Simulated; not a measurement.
System: Ag (space group Im-3m).

Computed with an electronic-structure code: plane-wave DFT, scalar-relativistic PAW made under PBE with cores redone for the functional, no dispersion; the given relaxed cell is scaled uniformly, energy at zero smearing counts from the unscaled cell, pressure at the given Fermi-Dirac smearing is positive in compression. All runs: no spin polarisation.

- wave cutoff: 420 eV
- smearing width: 0.1 eV

Settings that differ: LDA: k mesh 16×16×16; RPBE: k mesh 15×15×15; BLYP: k mesh 15×15×15; V(given) differs: LDA 16.12 Å³/atom, RPBE 18.90 Å³/atom, BLYP 19.50 Å³/atom.

Describe the result: the energy change per atom against V/V(given), with one curve for each functional. The cases: LDA; RPBE; BLYP.

The fitted equilibrium volumes, smallest first, are LDA 16.11, RPBE 18.83, BLYP 19.43 Å³/atom. The fitted bulk moduli, smallest first, are BLYP 68, RPBE 72, LDA 134 GPa.

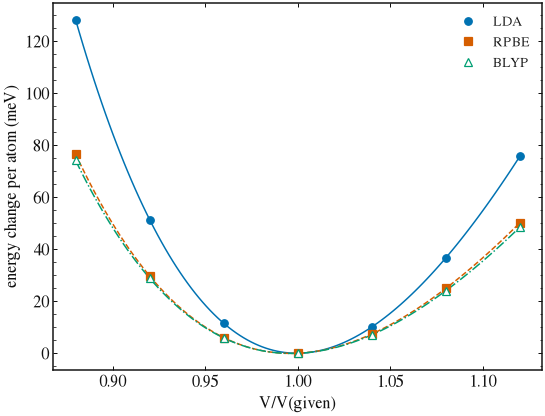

Run times: 21 timed runs behind this took 0.56 to 2.1 s of wall time each (median 0.75 s), on 2 threads of various Arm Neoverse and Intel Xeon processors. The hosts were shared, and the program was a development build.
